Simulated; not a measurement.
Band-structure calculation, with input and output: HfO2 (part 2 of 2)

The same run, continued: HfO2 (3 atoms in the cell); DFT, HSE06, plane waves, PAW, no spin polarisation; cutoff 420 eV, 6×6×6 k-mesh, fixed occupations. The structure was built on a prototype by a generator. The geometry comes from this level: r2SCAN (a point of a series of strains). It belongs to a series of runs on one base structure; here: epitaxial_111 strain -5.0%.

Geometry of the input (Å; fractional positions):
```
0.2033  2.6060  2.6060
2.6060  0.2033  2.6060
2.6060  2.6060  0.2033
Hf 0.0000  0.0000  0.0000
O  0.2459  0.2459  0.2459
O  0.7541  0.7541  0.7541
```

```
hybrid outer 3: dexx = +1.992e-9 eV, tail = 1.17e-9 eV, Δε = 1.17e-4 eV (about 1.88e-5 eV left of the loop's levels), ΔF = 1.29e-5 eV/Å (tail 6.11e-5)
the search or the solves at the SCF's close seem to have found levels that the self-consistency loop had missed (the run counts 1). By its estimate they hold under 1e-12 electrons; where the run keeps them, the occupations were computed again with them
NSCF: frozen V_eff on 7 k-points
hybrid SCF converged: 3 outer / 15 inner (+2 warm-up), last move |dexx| = 1.99e-9 eV, tail = 1.17e-9 eV
Stability not checked: this state was not tested for a lower state beside it, because the functional holds exact exchange (a hybrid, or Hartree-Fock), whose exchange loop this test does not read (fock_operator; see scf.lower_state_search)
Free energy (F): -16861.445551 eV
Frozen-core exchange: fock
Harris-Foulkes:  -16861.445551 eV  (|F-HF|=1.09e-11)
Internal energy: -16861.445551 eV  (E = F + TS)
E sigma→0 (E₀):  -16861.445551 eV
Fermi energy:    15.786457 eV
--- Per-component energies (eV) ---
  E_band       = -11.477278
  E_kinetic    = 774.543144
  E_local      = -5622.564178  (includes V_loc(G=0)·N_el)
  E_nonlocal   = -1163.977864
  E_hartree    = 2590.817566
  E_xc         = -355.659668
  E_vxc        = -360.687789  (∫ρ·V_xc dr)
  E_exx        = -154.979156  (= α·E_x^exact, valence–valence)
  E_paw        = -7168.368630  (= ΣΔE_a)
  E_vpaw       = 1489.527865  (= ΣTr[D̂ρ^β])
  E_aug_tail   = 0.004873  (compensation charges beyond the density's cutoff)
  E_ewald      = -5762.360341
  E_core_change = 1.098702  (= ΣΔE_core)
  E_smearing   = -0.000000  (= −TS)
  E_closure    = 0.000001  (closes the sum)
  Σ components = -16861.445551   (vs F -16861.445551, Δ=3.64e-12)
--- Forces (eV/Å), atoms counted from 1 ---
  atom   1  Hf    -0.00000000    -0.00000000    -0.00000000
  atom   2  O      0.02509508     0.02509508     0.02509508
  atom   3  O     -0.02509508    -0.02509508    -0.02509508
  max |Σ_I F_I| component: 0.00e0 eV/Å
--- Stress (GPa, compression-positive) ---
       11.661832      -6.204968      -6.204968
       -6.204968      11.661832      -6.204968
       -6.204968      -6.204968      11.661832
  P = ⅓ Tr σ = 11.6618 GPa (116.618 kbar)
--- Band table (eV; the first three rows and the last of 32) ---
  k-point 0: bands = ["-47.6540", "-14.8671", "-14.7818", "-14.7818", "-4.9066", "-1.7460", "2.4920", "2.4920", "2.4964", "2.5517", "2.5517", "2.5768", "2.8237", "9.4948", "9.9325", "9.9325", "15.0453", "15.0453", "15.3458", "21.5216", "21.5216", "23.5695", "28.1786"]
  k-point 1: bands = ["-47.6470", "-14.9955", "-14.8698", "-14.8119", "-4.4358", "-2.0336", "2.4993", "2.5014", "2.5033", "2.5422", "2.5506", "2.5659", "2.7219", "9.8820", "10.2281", "10.7520", "14.1932", "14.5999", "14.7485", "21.9218", "22.1779", "24.5248", "27.5866"]
  k-point 2: bands = ["-47.6330", "-15.3786", "-14.8805", "-14.8714", "-3.7127", "-2.2911", "2.5058", "2.5100", "2.5271", "2.5339", "2.5431", "2.5564", "2.6066", "10.6186", "10.7377", "12.2383", "12.8249", "13.8301", "14.1265", "22.2130", "22.9394", "24.7493", "26.9100"]
  k-point 31: bands = ["-47.6423", "-15.3681", "-14.8221", "-14.8221", "-3.4847", "-2.5145", "2.4965", "2.4965", "2.5076", "2.5375", "2.5375", "2.5770", "2.5937", "10.9780", "10.9780", "12.6966", "12.7276", "13.7929", "13.7929", "22.1537", "22.1537", "23.6722", "26.6063"]
```

**File rho_z.tsv**
```
# z_ang	rho[e/angstrom^3]
# format = dft-planar-average/11
# lattice	0.203261741	2.605984944	2.605984944
# lattice	2.605984944	0.203261741	2.605984944
# lattice	2.605984944	2.605984944	0.203261741
# sites	3
# site	72	0.000000000	0.000000000	0.000000000
# site	8	1.331463384	1.331463384	1.331463384
# site	8	4.083768246	4.083768246	4.083768246
0.000000	2.657688e0
0.147641	2.555902e0
0.295282	2.286665e0
0.442922	1.933322e0
0.590563	1.578752e0
0.738204	1.274636e0
0.885845	1.035349e0
1.033486	8.482964e-1
1.181126	6.922559e-1
1.328767	5.542294e-1
1.476408	4.373833e-1
1.624049	3.546126e-1
1.771690	3.136449e-1
1.919331	3.136449e-1
2.066971	3.546126e-1
2.214612	4.373833e-1
2.362253	5.542294e-1
2.509894	6.922559e-1
2.657535	8.482964e-1
2.805175	1.035349e0
2.952816	1.274636e0
3.100457	1.578752e0
3.248098	1.933322e0
3.395739	2.286665e0
3.543379	2.555902e0
```

**File v_z.tsv**
```
# z_ang	v_es[eV]	v_tot[eV]
# format = dft-planar-average/11
# xc	hse06
# density_cutoff_ev	1680
# datasets	Hf=:simpson_from_first_knot:soft:fock:shift=0	O=:simpson_from_first_knot:soft:fock:shift=0
# lattice	0.203261741	2.605984944	2.605984944
# lattice	2.605984944	0.203261741	2.605984944
# lattice	2.605984944	2.605984944	0.203261741
# sites	3
# site	72	0.000000000	0.000000000	0.000000000
# site	8	1.331463384	1.331463384	1.331463384
# site	8	4.083768246	4.083768246	4.083768246
0.000000	7.017362e0	-5.063667e0
0.147641	6.587018e0	-5.429631e0
0.295282	5.921371e0	-5.877612e0
0.442922	5.586168e0	-5.870276e0
0.590563	5.720699e0	-5.307524e0
0.738204	6.456816e0	-4.073789e0
0.885845	7.826356e0	-2.189512e0
1.033486	9.675312e0	2.187039e-1
1.181126	1.177792e1	2.822307e0
1.328767	1.385637e1	5.180544e0
1.476408	1.575811e1	7.333215e0
1.624049	1.740435e1	9.283011e0
1.771690	1.857551e1	1.060228e1
1.919331	1.857551e1	1.060228e1
2.066971	1.740435e1	9.283011e0
2.214612	1.575811e1	7.333215e0
2.362253	1.385637e1	5.180544e0
2.509894	1.177792e1	2.822307e0
2.657535	9.675312e0	2.187039e-1
2.805175	7.826356e0	-2.189512e0
2.952816	6.456816e0	-4.073789e0
3.100457	5.720699e0	-5.307524e0
3.248098	5.586168e0	-5.870276e0
3.395739	5.921371e0	-5.877612e0
3.543379	6.587018e0	-5.429631e0
```

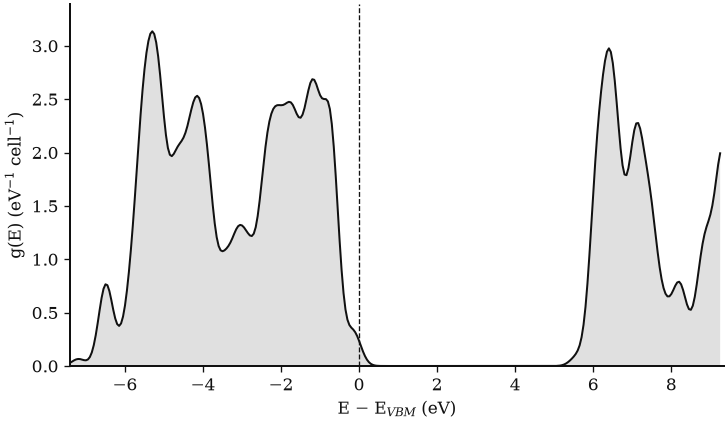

*Density of states (the curve is built from the levels of the k mesh with Gaussians 0.4 eV wide, which also blur the band edges), with energies from the valence-band top.*

There is a gap of 5.55 eV on the k-point mesh. Small ripples come from the finite k-point mesh.

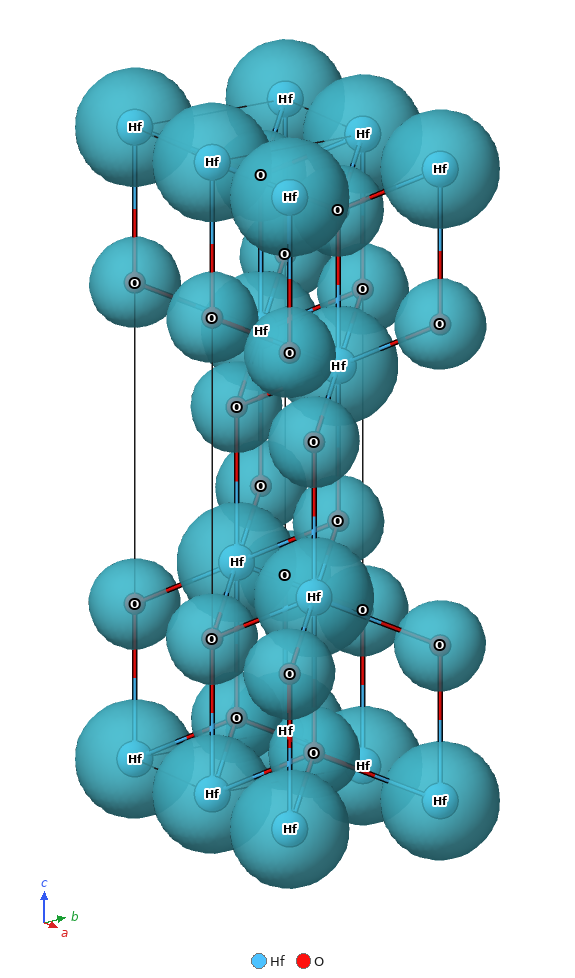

*Isosurface of the valence pseudo-density at 1.5 e/Å³ (cyan), seen slightly off an axis. Sticks mark near contacts. The outline is the cell set on symmetry axes.*

At this value the density breaks into separate islands; it holds about 75 % of the electrons treated as valence (semicore included). It is pinched off along the Hf–O (2.13 Å) and Hf–O (2.31 Å) contacts. On the grid the lowest density along these lines, outside the cores, is 0.65 e/Å³ (Hf–O, 2.13 Å) and 0.4 e/Å³ (Hf–O, 2.31 Å). In a PAW calculation such maps are meaningful between the atoms, not at the nuclei.

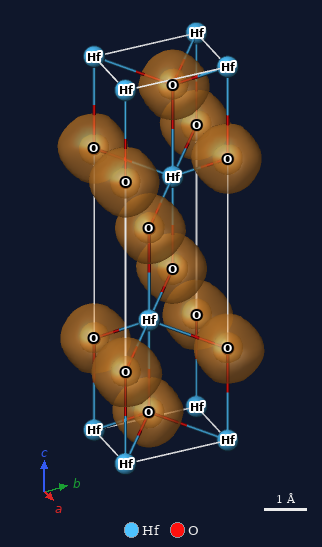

*Isosurface of the ELF at 0.7 (orange), seen slightly off an axis. Only the valence region is drawn (cores and ρ < 0.01 e/Å³ removed). Sticks mark near contacts. The outline is the cell set on symmetry axes.*

Profiles from the grid: Hf–O (2.13 Å): the ELF peaks at about 0.85 in the valence shell of O, 0.6 Å from its nucleus, and drops to about 0.15 between the two atoms. Hf–O (2.31 Å): the ELF peaks at about 0.85 in the valence shell of O, 0.7 Å from its nucleus, and drops to about 0.10 between the two atoms.

**Summary**

| quantity | value |
| --- | --- |
| outcome | converged |
| space group (tolerance 0.01 Å) | R-3m (166) |
| electrons treated | 38 |
| free energy | −16861.4456 eV |
| Fermi energy | 15.786 eV |
| gap on the k-point mesh | 5.55 eV |
| pressure | 11.66 GPa |
| largest force (length of the vector) | 0.043 eV/Å |
| wall time | 47 s (CPU time 2.5 min) |
| peak memory | 1.2 GiB |

The program warns: the exchange loop's threshold is looser than advised for the stress; the SCF threshold is looser than advised for the printed stress. Spin–orbit coupling is left out, which matters for Hf. The cell is under a pressure of 11.7 GPa at this level, so it is not at its volume of zero pressure.

Hardware used: 4 threads of Intel Xeon at 2.7 GHz. The host was shared with other jobs. The program was a development build.
